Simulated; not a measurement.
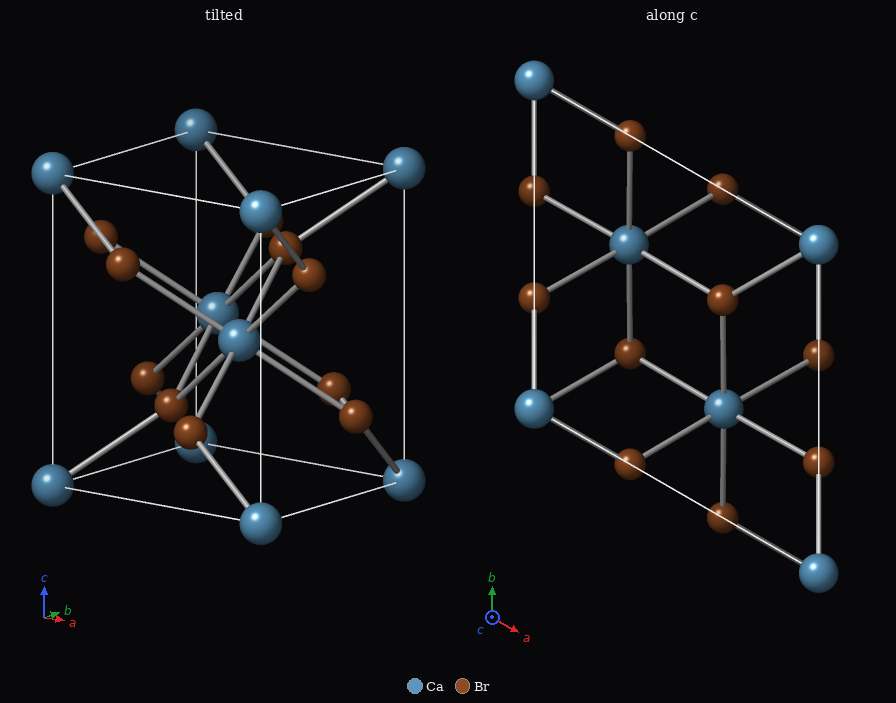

We look at a ball-and-stick model of the crystal slightly off an axis and along the c axis. The edges of the conventional unit cell are marked. Cell: a = 7.30 Å, b = 7.30 Å, c = 6.51 Å, α = 90.00°, β = 90.00°, γ = 120.00°.

It goes back to a structure type filled with these elements by a generator (whether the compound takes this form wasn't checked). Earlier steps of the study may have refined or changed the cell and positions. It was the input of a calculation with the program.

Caption:

The structure is one of CaBr2. It belongs to space group P-31m (No. 162) and has a primitive hexagonal lattice. Counting shared atoms by their share gives 3 Ca, 6 Br, or 9 atoms. Ca is linked to six Br in an octahedral arrangement at about 2.9 Å. Br bonds to three Ca at about 2.9 Å. The bonds build a three-dimensional framework.

Computational set-up: DFT r2SCAN, scalar-relativistic, plane waves, PAW, a basis cut at 500 eV, k-grid 6×6×4, Gaussian smearing of 0.02 eV, no spin polarisation.

What does the calculation say: metal or gapped?

An insulator at this level, with a gap of 5.08 eV, indirect.

Predict the Bader charges.

Ca +1.58 to +1.61 e; Br -0.80 e.

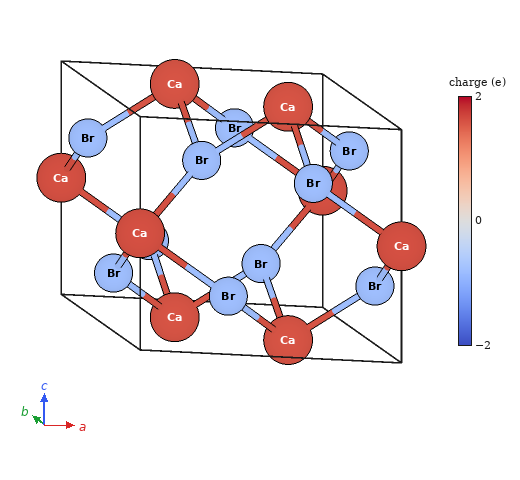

The atoms coloured by those charges. The run's cell of 9 atoms is drawn, so axes and origin can differ from the first picture.

Is the structure in equilibrium?

No. The largest force is 0.02 eV/Å. The pressure is -0.7 GPa, so the cell would contract.

Time and hardware: the r2SCAN single point behind this (9 atoms in its input) took 5.4 min of wall time on one thread of Arm Neoverse V1, with a peak memory of 2 GiB. Command: `dft run input.yaml --threads 1 --pin off --max-ram 2560MiB --backend cpu --events-out ev --progress --plain --runs-dir out`. The host was shared with other jobs. The program was a development build.
